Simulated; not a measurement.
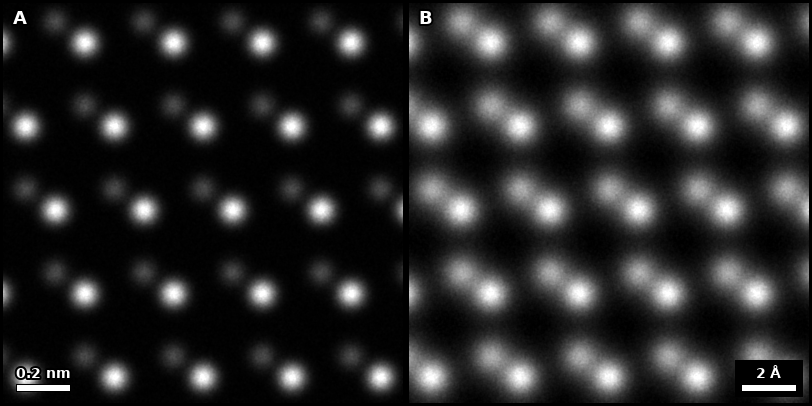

Two simulated images of the same area of SiGe (F-43m, No. 216) along [110], with a probe of 0.77 Å. One is incoherent Z contrast (Z^1.6 per atom), the other the projected potential of neutral atoms blurred by the probe (iDPC-like, thin sample). Brightness is counted from the darkest point of the image. Shot noise was added. Structure: a calculation's starting geometry; the starting structure was generated, so it need not be a known form of this composition.

Which panel is which, and how can one tell?

A is the Z-contrast image and B the potential image. The columns of 1 Si per repeat reach about 27 % of the brightest peak (1 Ge) in A but about 66 % in B, mainly since the potential grows much more slowly with atomic number.

Timing: the PBEsol single point behind this (2 atoms in its input) needed 0.59 s of wall time on 4 threads (processor not recorded). The program was a development build.
